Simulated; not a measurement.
O31Mg33: several calculations on one system

### Relaxation

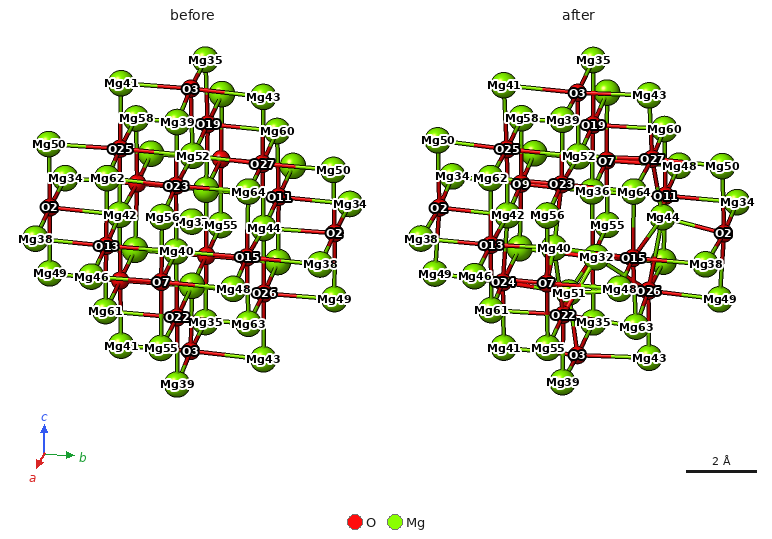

The structure of a defect cell of composition O$_{31}$Mg$_{33}$ (cell charge +1) before (left) and after (right) a relaxation, at one scale.

A ball-and-stick model of the atoms within 5.0 Å of the atom that moves most (axes of the cell of the calculation (origin shifted)), seen from a free direction.

All numbers below come from DFT, PBEsol, PAW, plane waves. (plane-wave cutoff 420 eV; k-point mesh 1 × 1 × 1; mesh shifted by (0.25, 0.25, 0.25); collinear spin; atoms relaxed in a fixed cell; force threshold 0.03 eV/Å; at most 80 steps)

Q: Summarise the run.

A: Over 12 geometry steps the energy falls by 6.016 eV per cell of the calculation. Largest force component: 6.7 eV/Å at the start, 0.0035 eV/Å at the end. The atom that moves furthest is a Mg atom (1.23 Å along [1 1 −1]). Largest moves by element: Mg 1.23 Å, O 0.19 Å. The cell stays as it was. Among the contacts that change: Mg–Mg 3.655 → 2.526 Å, Mg–O 2.997 → 2.001 Å, Mg–O 2.972 → 2.001 Å, Mg–Mg 2.118 → 3.017 Å. New near contacts form, among them: Mg–O (2.94 → 2.09 Å), Mg–O (2.97 → 2.00 Å), Mg–O (3.00 → 2.00 Å). Among the angles between lasting bonds that change: O–Mg–O 179.5° → 154.2°, O–Mg–O 178.1° → 154.2°, O–Mg–O 179.2° → 155.6°.

Limits of the set-up: the periodic images lie only 8.4 Å apart, so the values are limited by the cell's size; the cell is charged, on a uniform background, and energies carry no finite-size correction.

### Relaxation

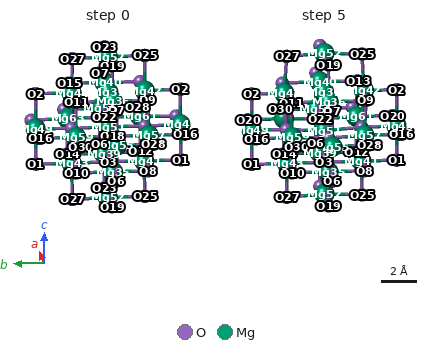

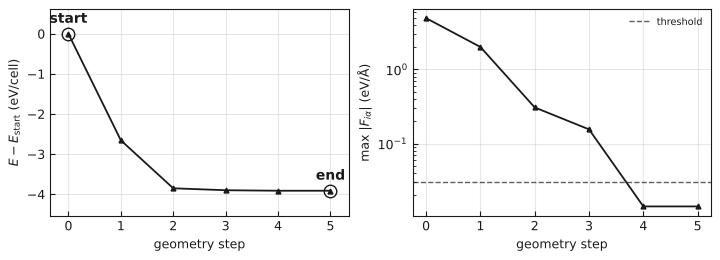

First and last geometry of a relaxation of a defect cell of composition O31Mg33 (cell charge −1), with the history of the run. A ball-and-stick model of the atoms within 5.0 Å of the atom that moves most (axes of the cell of the calculation (origin shifted)), seen from a free direction.

Method: DFT, PBEsol, PAW, plane waves. (plane-wave cutoff 420 eV; k-point mesh 1 × 1 × 1; mesh shifted by (0.25, 0.25, 0.25); collinear spin; atoms relaxed in a fixed cell; force threshold 0.03 eV/Å; at most 80 steps)

**Did the run converge, and what did it change?**

It converged. The largest moves, 0.23 Å, are those of Mg atoms. Largest moves by element: Mg 0.23 Å, O 0.17 Å. The lattice vectors keep their values. Near-neighbour distances that change, for instance: Mg–O 2.148 → 1.898 Å, Mg–Mg 2.071 → 2.316 Å, Mg–O 2.122 → 1.897 Å, Mg–Mg 2.118 → 2.318 Å. Bond angles that change, for instance: Mg–O–Mg 88.8° → 96.3°, Mg–O–Mg 179.7° → 172.3°, Mg–O–Mg 89.4° → 96.7°. The energy falls by 3.912 eV per cell of the calculation in 5 geometry steps. The largest force component goes from 4.9 to 0.014 eV/Å. The run took 6.2 s on 1 × NVIDIA GB300 Max-Q with 8 threads of Arm Neoverse-V2, peak memory 1.7 GiB.

Limits of the set-up: the periodic images lie only 8.4 Å apart, so the values are limited by the cell's size; the cell is charged, on a uniform background, and energies carry no finite-size correction.

### Defect

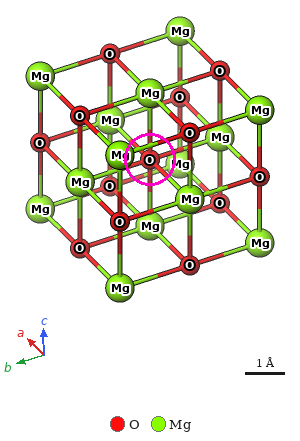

Perfect MgO. A ball-and-stick model of the atoms within 3.8 Å of one point, seen from a free direction.

These are results of an electronic-structure code, DFT, PBEsol, PAW, plane waves, not measurements. (plane-wave cutoff 420 eV; k-point mesh 1 × 1 × 1; mesh shifted by (0.25, 0.25, 0.25); collinear spin) Fermi-Dirac smearing of 0.01 eV. A uniform background neutralises the charged cell. The axes drawn are those of the host's conventional cell.

An oxygen atom is replaced by magnesium at the ringed place, in charge state −1. The supercell has 64 sites, and the atoms are relaxed at the host's cell.

Question: Predict the relaxed surroundings of the defect.

Answer: In the host the O atom has 6 Mg at 2.11 Å; the Mg atom ends with 6 Mg at 2.31 to 2.32 Å. Of the host's atoms, a magnesium atom moves furthest from its site, by 0.21 Å. The cell's net moment is 3.00 μB.

The relaxed defect, seen from the same direction:

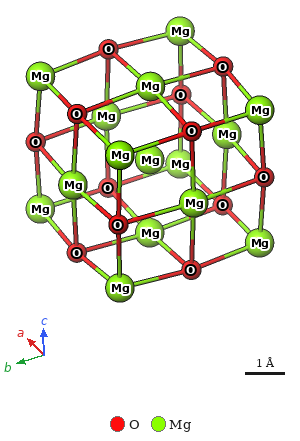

Limits of the set-up: the periodic images lie only 8.4 Å apart, so the values are limited by the cell's size; the cell is charged, on a uniform background, and energies carry no finite-size correction.

### Defect

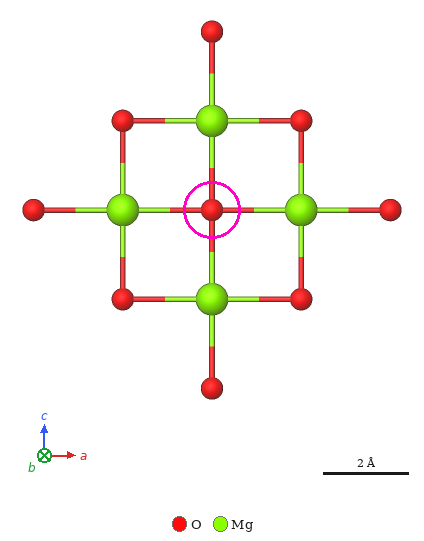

Perfect MgO. A ball-and-stick model of the atoms within 4.6 Å of one point, in a slice 4.2 Å thick across the line of sight, seen along the b axis.

The calculation used an electronic-structure code, DFT, PBEsol, PAW, plane waves. Set-up: plane-wave cutoff 420 eV; k-point mesh 1 × 1 × 1; mesh shifted by (0.25, 0.25, 0.25); no spin polarisation. Fermi-Dirac smearing of 0.01 eV. The axes drawn are those of the host's conventional cell.

An oxygen atom is replaced by magnesium at the ringed place, in charge state 0. The supercell has 64 sites, and the atoms are relaxed at the host's cell.

Predict the relaxed surroundings of the defect.

In the host the O atom has 6 Mg at 2.11 Å; the Mg atom ends with 3 O at 2.03 to 2.33 Å, 3 Mg at 2.24 to 2.27 Å. Of the host's atoms, a magnesium atom moves furthest from its site, by 0.76 Å. The Mg atom itself moves about 1.20 Å from where it was put, the exact value depending on how a shift of the host is counted.

The relaxed defect, seen from the same direction:

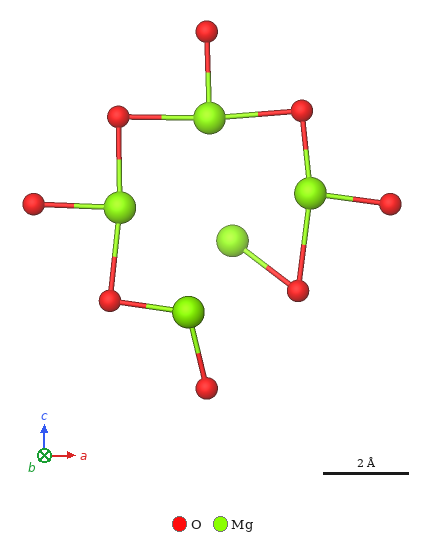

Limits of the set-up: the periodic images lie only 8.4 Å apart, so the values are limited by the cell's size.
